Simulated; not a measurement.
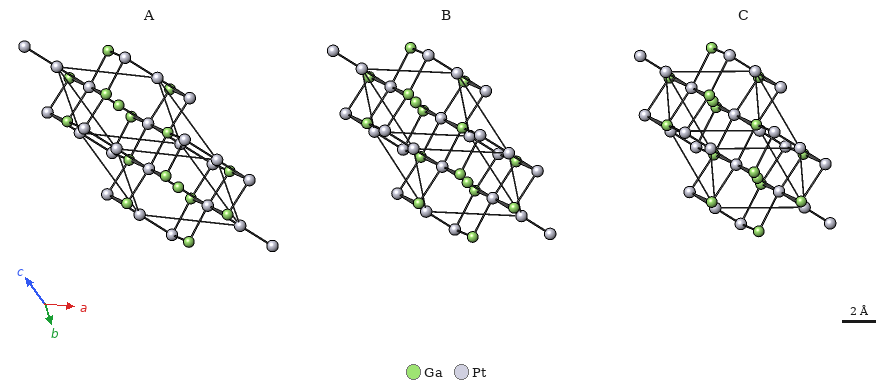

3 geometries from one relaxation of crystalline GaPt (a generated structure, set up in I4/mmm) (coarse preliminary run), in shuffled order. A ball-and-stick model of the cell of the calculation, seen from a free direction.

Method: DFT PBE, scalar-relativistic, plane waves, PAW. Settings: plane-wave cutoff 420 eV; k-point mesh 4 × 4 × 4; occupations gaussian; smearing width 0.1 eV; no spin polarisation; cell and atoms relaxed; force threshold 0.04 eV/Å; at most 70 steps.

Q: Order the frames from highest to lowest energy.

A: C, B, A. They are steps 0, 3, 11, at +3115 meV per atom, +564 meV per atom relative to the last. Over 9 accepted moves (11 points after the start) the energy falls by 3115 meV per atom. The largest force component goes from 18 to 0.0098 eV/Å. The pressure goes from 80.20 to 0.06 GPa. The SCF was repeated twice at an unchanged geometry on a basis and grid sized afresh for the cell, which shifted the energy by 57.0 meV per atom at most. The largest moves relative to the cell, 0.10 Å, are those of Pt atoms. Ga stays in place. The drawn cell changes as follows: a = b = c 5.429 → 6.147 Å (+13.2 %), α 120.0° → 132.4°, β 120.0° → 132.4°, γ 90.0° → 69.6°; the volume changes by +9.8 %. Near-neighbour distances that change, for instance: Ga–Pt 1.751 → 2.404 Å, Pt–Pt 2.089 → 2.643 Å, Ga–Pt 2.719 → 2.483 Å. The space group stays I4/mmm (No. 139).

Timing: the PBE cell relaxation behind this (6 atoms in its input) took 3.2 min (wall time) on one thread of Intel Xeon at 2.5 GHz (Skylake/Cascade Lake), with a peak memory of 0.48 GiB. Command: `dft run input.yaml --threads 1 --pin off --max-ram 2560MiB --backend cpu --events-out ev --progress --plain --runs-dir out`. The host was shared, and the program was a development build.
